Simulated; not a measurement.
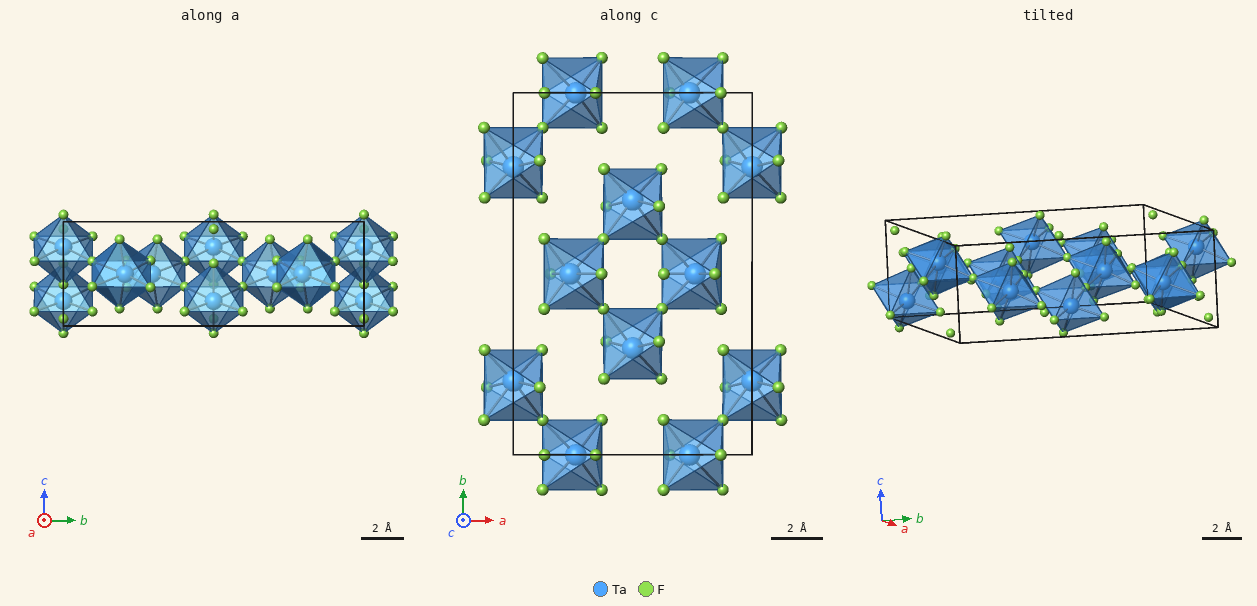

The crystal in a polyhedral representation, seen along the a axis, along the c axis and slightly off an axis. The parallelepiped is the conventional unit cell. A few atoms beyond the faces are included.

The material is TaF5. The lattice is base-centred monoclinic and the space group C2/m (No. 12). Cell content 8 Ta, 40 F; Z = 8. The polyhedra are TaF6 octahedra; they share corners. About every Ta there are six F in a distorted octahedral arrangement at about 1.8 to 2.1 Å. Counting contacts within bonding distance, the coordination numbers are F 1 to 2 (mean 1.2). The bonds build separate Ta4F20 groups.

Its origin is a structure as deposited in the Crystallography Open Database. Earlier steps of the study may have refined or changed the cell and positions. It was set up as input for a calculation with the program.

Cost: the run behind this (24 atoms in its input) was stopped at its time limit after 16 min of wall time on one thread of Arm Neoverse V1. The host was shared, and the program was a development build.
